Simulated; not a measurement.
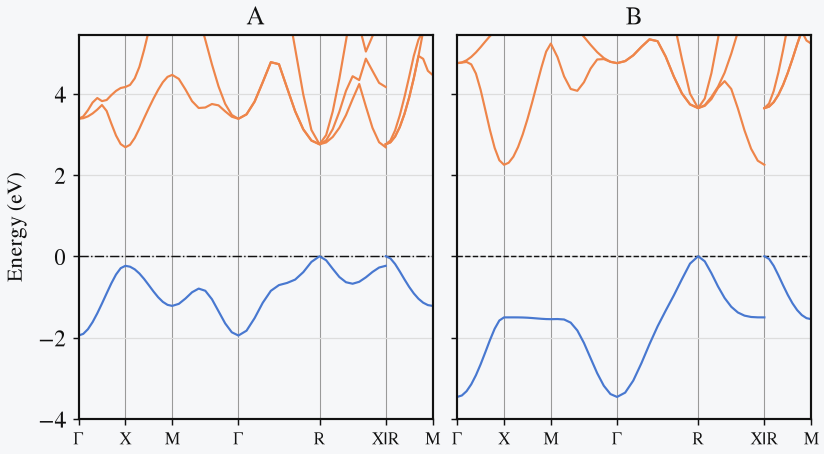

Band structures of two compounds with space group Pm-3m and 2 atoms in the cell that differ in one element, each in its own cell. Zero is the valence-band top, or the Fermi level for a metal. Level of theory: DFT, PBE, plane waves, PAW, no spin polarisation.

> Which panel is which compound? They are KH and CsH.

A is CsH; B is KH. Gaps along the path: KH 2.25 eV (indirect), at 19.0 Å³ per atom; CsH 2.68 eV (indirect), at 27.7 Å³ per atom. Going from K to the heavier Cs widens the gap by 0.43 eV.

Of two timed runs behind this (PBE band structure), the shorter needed 1.6 s of wall time and the longer 3.2 s, on 2 threads of Intel Xeon at 2.5 GHz (Skylake/Cascade Lake). Shared hosts; development build.
